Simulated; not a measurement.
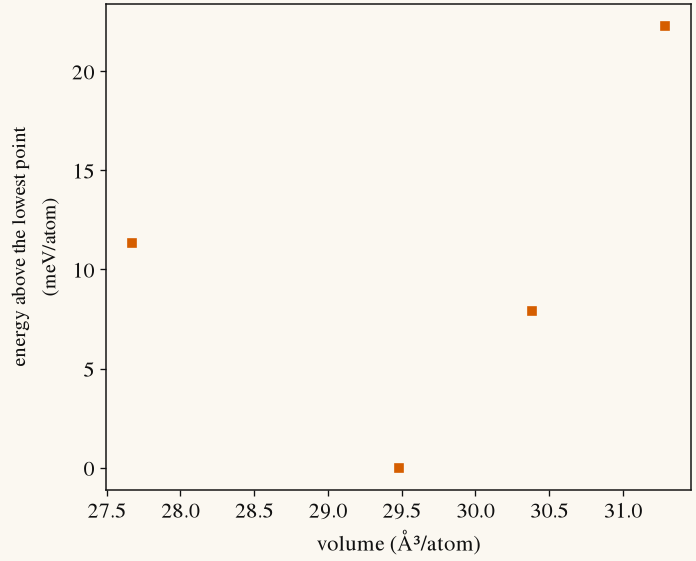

The figure shows the energy above the lowest point against volume for GaSb, space group F-43m (No. 216) (one of a set of cubic test structures, which need not be the stable phase).

Calculation (development build): equation of state of a cubic crystal from periodic Kohn-Sham density functional theory without spin, third-order Birch-Murnaghan fit to the free energies; pressure corrected for the finite basis. Level: HSE06.

- structure type: zinc blende
- atoms in cell: 2
- space group number: 216
- lattice centring: face-centred primitive
- k mesh: 4×4×4
- occupation method: Fermi–Dirac
- occupation width: 0.1 eV
- wave cutoff: 1020 eV
- datasets: hand-made PAW
- density tolerance: 1e-10 eV
- bands: 26
- density cutoff ratio: 5
- search for lower states: default
- exchange singularity: regularized

The point at volume 28.58 Å³/atom is left out of the plot. What does the calculation give there?

```
volume (Å³/atom)  energy above the lowest point (meV/atom)
           28.58                                       0.5
```

Keep in mind: coarse k-mesh, values are not converged in k.
